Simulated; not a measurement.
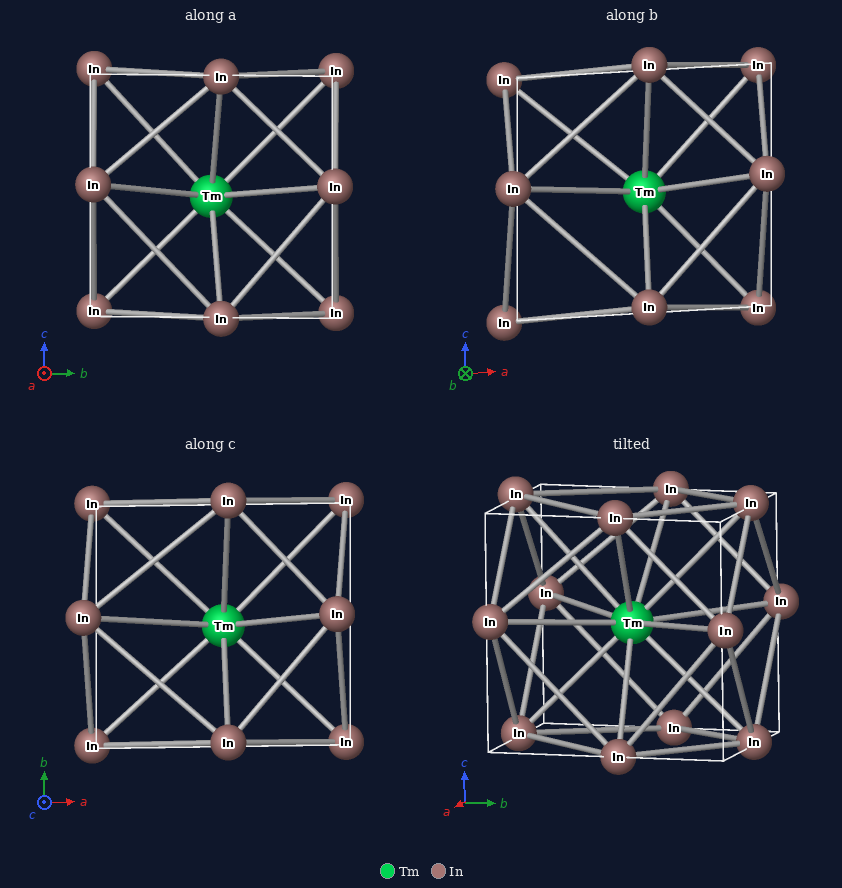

Crystal structure, ball-and-stick style, seen along the a axis, along the b axis, along the c axis and slightly off an axis. The frame is the unit cell; atoms at its boundary are shown with their periodic copies.

Lattice parameters: a = 4.6453 Å, b = 4.4183 Å, c = 4.4312 Å, α = 90.439°, β = 86.608°, γ = 89.193°.

Q: Convert the drawing into a CIF in P1 with every atom of the cell, with free fractional coordinates to two decimals.

A:
```cif
data_structure
_symmetry_space_group_name_H-M 'P 1'
_symmetry_Int_Tables_number 1
_cell_length_a 4.6453
_cell_length_b 4.4183
_cell_length_c 4.4312
_cell_angle_alpha 90.439
_cell_angle_beta 86.608
_cell_angle_gamma 89.193
_cell_volume 90.77
loop_
_atom_site_label
_atom_site_type_symbol
_atom_site_fract_x
_atom_site_fract_y
_atom_site_fract_z
_atom_site_occupancy
Tm1 Tm 0.50 0.50 0.50 1
In1 In 0.52 0.02 0.02 1
In2 In 0.98 0.01 0.54 1
In3 In 0.95 0.54 0.99 1
```

Note that this is a known structure type with the cell strained and the atoms shaken on purpose, and that it hasn't been relaxed. It was run through an electronic-structure code as a DFT input.

At this level of theory the cell isn't at rest (compressed, at 7 GPa), so its distances can differ from those at equilibrium, the more so the softer the solid.

Run time: the run behind this (4 atoms in its input) took 4.5 min of wall time on one thread (processor not recorded). The program was a development build.
